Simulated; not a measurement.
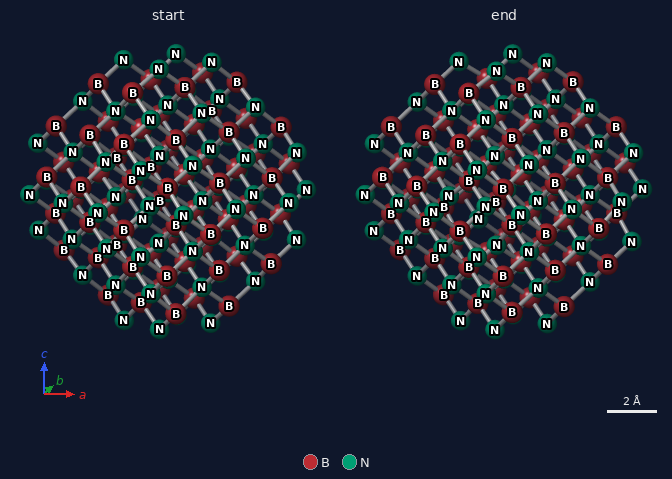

The structure of a defect cell of composition B$_{31}$N$_{32}$ (cell charge +1) before (left) and after (right) a relaxation, at one scale.

Style: ball-and-stick. Shown: the atoms within 5.8 Å of the atom that moves most (axes of the cell of the calculation (origin shifted)), slightly off an axis.

Computed with DFT, PBEsol, PAW, plane waves. (plane-wave cutoff 420 eV; k-point mesh 1 × 1 × 1; mesh shifted by (0.25, 0.25, 0.25); collinear spin; atoms relaxed in a fixed cell; force threshold 0.03 eV/Å; at most 80 steps)

### What changed between the two?

The largest move is that of an N atom, 0.19 Å along [1 1 1]. Largest moves by element: N 0.19 Å, B 0.07 Å. The cell doesn't change. Some distances before and after: B–N 1.616 → 1.517 Å, B–N 1.583 → 1.515 Å, B–N 1.494 → 1.561 Å, B–N 1.553 → 1.613 Å. Bond angles that change, for instance: N–B–N 111.3° → 102.8°, N–B–N 110.4° → 102.8°, N–B–N 111.3° → 104.3°. Over 3 geometry steps the energy falls by 2.049 eV per cell of the calculation. Largest force component: 3.2 eV/Å at the start, 0.013 eV/Å at the end.

Limits of the set-up: the periodic images lie only 7.2 Å apart, so the values are limited by the cell's size; the cell is charged, on a uniform background, and energies carry no finite-size correction.

Cost: the PBEsol relaxation behind this (63 atoms in its input) took 31 s on 7 threads of Arm Neoverse V2. Command: `dft run in.yaml --threads 7 --pin off --max-ram 13300MiB --runs-dir r --events-out ev --progress --plain`. The host was shared, so the time is rough. The program was a development build.
